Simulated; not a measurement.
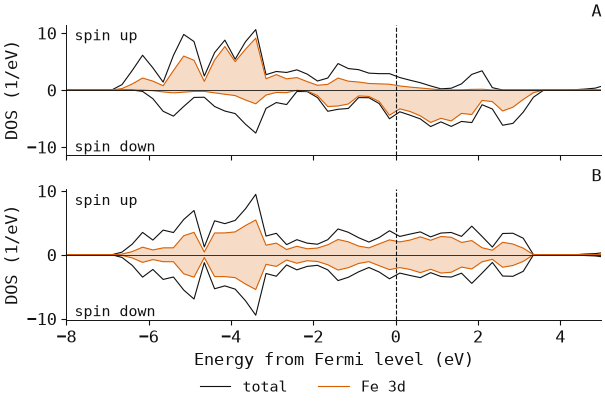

Spin-resolved densities of states of FeS, space group P6_3/mmc, 8 atoms in the cell, a structure borrowed from another compound, in two magnetic states on the same cell (spin down negative; each from its own Fermi level). Computed with an electronic-structure code: DFT with r2SCAN, PAW plane waves, spin-polarised, 8×8×2 k mesh, 500 eV cutoff, Fermi-Dirac smearing of 0.1 eV.

Question: Which panel is which state: ferromagnetic and antiferromagnetic?

Answer: A is ferromagnetic (net moment 12.9 μB, local moments 13.5 μB in all, metal); B is antiferromagnetic (net moment 0.0 μB, local moments 13.5 μB in all, metal). Unequal spin channels mark a net moment; equal ones mean that moments cancel or are absent.

Question: Which of these states is lowest in energy?

Answer: The two lowest lie within 1 meV an atom, the ferromagnetic one lower, which is too close to call at this level.

The structure was built from a prototype or by substitution, so it need not be a known phase.

Of two timed runs behind this (inputs of 8 atoms), the shorter took 3.2 min of wall time and the longer 5 min, on one thread (processor not recorded). The program was a development build.
